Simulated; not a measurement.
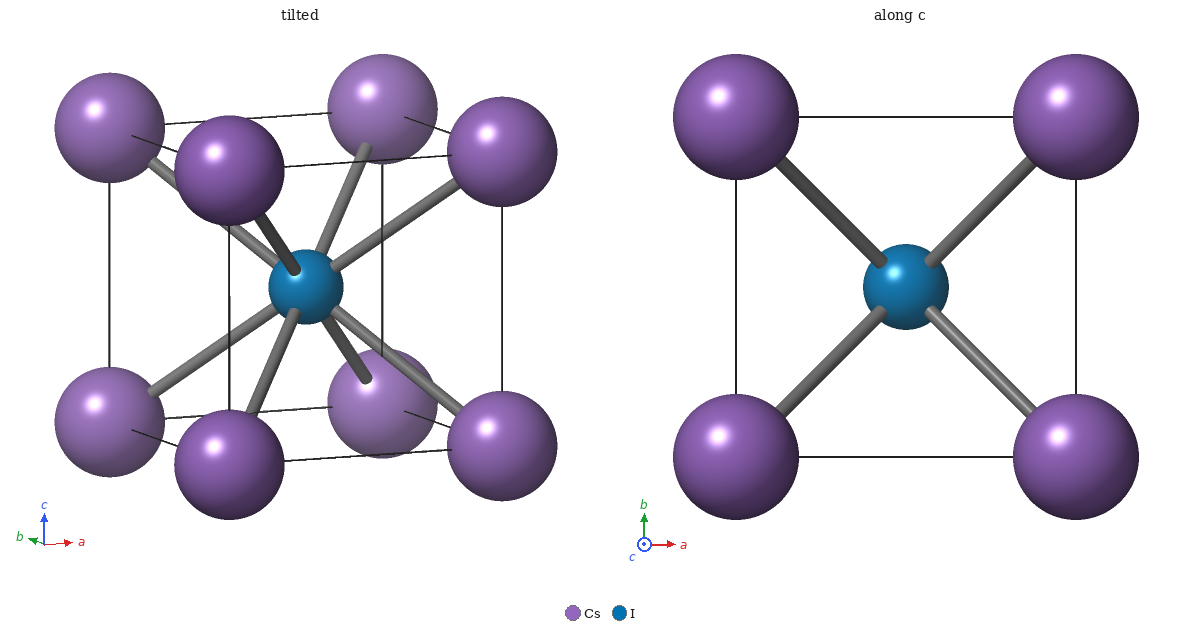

This ball-and-stick model is shown slightly off an axis and along the c axis. The conventional unit cell is drawn as a box.

CsI, caesium chloride (CsCl, B2) type, space group Pm-3m (No. 221), a = 4.608 Å, b = 4.608 Å, c = 4.608 Å, α = 90.00°, β = 90.00°, γ = 90.00°. It goes back to a structure type filled with these elements by a generator (whether the compound takes this form wasn't checked). Earlier steps of the study may have refined or changed the cell and positions. An electronic-structure calculation with the program was run on it.

This one geometry was computed with an electronic-structure code (DFT, plane waves, PAW) at five levels of theory: PBE with spin-orbit coupling, r2SCAN, PBE, PBE0 and HSE06. It was relaxed beforehand with r2SCAN.

How does the band gap change with the level of theory?

Answer. PBE with spin-orbit coupling: a gap of 3.56 eV, direct; PBE: a gap of 3.80 eV, indirect; r2SCAN: a gap of 4.52 eV, indirect; HSE06: a gap of 4.79 eV, indirect; PBE0: a gap of 5.48 eV, indirect.

Collect the results in a table.

Answer.
| level | cutoff (eV) | k-mesh of the run's cell | gap (eV) | pressure (GPa) |
| --- | --- | --- | --- | --- |
| PBE with spin-orbit coupling | 420 | 6×6×6 | 3.56 | 0.4 |
| r2SCAN | 500 | 6×6×6 | 4.52 | 0.0 |
| PBE | 420 | 6×6×6 | 3.80 | 0.4 |
| PBE0 | 420 | 4×4×4 | 5.48 | 0.2 |
| HSE06 | 420 | 4×4×4 | 4.79 | 0.2 |

Gaps are taken on the k-mesh, the band path or extra points of each run.

Time and hardware: 5 timed runs behind this (inputs of 2 atoms) took 2 to 34 s of wall time each (median 8.1 s), on 2 threads (processor not recorded). Among them: PBE band structure, 2 s; r2SCAN single point, 3.3 s; PBE0 single point, 34 s; HSE06 single point, 34 s. This isn't a like-for-like benchmark. The program was a development build.
